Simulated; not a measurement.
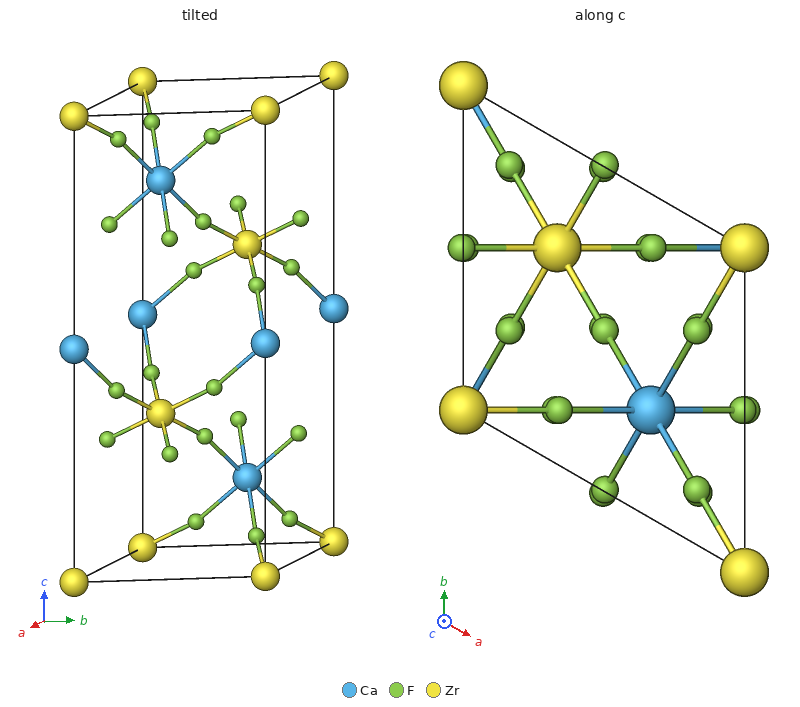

Crystal structure, ball-and-stick style, seen slightly off an axis and along the c axis. Thin lines show the conventional unit cell, with boundary atoms drawn in all their periodic places.

CaZrF6, space group R-3m (No. 166), a = 5.83 Å, b = 5.83 Å, c = 14.29 Å, α = 90.00°, β = 90.00°, γ = 120.00°.

Electronic-structure method: DFT, PAW plane waves, r2SCAN. Parameters: a kinetic-energy cutoff of 500 eV, k-points about 0.25 Å⁻¹ apart, Fermi-Dirac smearing of 0.1 eV, no spin polarisation.

Q: Does it come out as a metal, or with a gap?

A: An insulator at this level, with a gap of 7.30 eV on the k-mesh (the true edges may lie between mesh points, so the gap can be somewhat smaller).

Q: How far is the cell from zero pressure?

A: The computed pressure is 10.5 GPa (compressed: it would expand).

The geometry is that of a generated cell, made by putting these elements into a known structure type (the compound may or may not exist in this form), without relaxation. The program was used for an electronic-structure calculation on it.

At this level of theory the cell isn't at rest (compressed, at 11 GPa and force components up to 1.6 eV/Å), so its distances can differ from those at equilibrium, the more so the softer the solid.

The run behind this (8 atoms in its input) took 2.1 min on one thread (processor not recorded). The program was a development build.
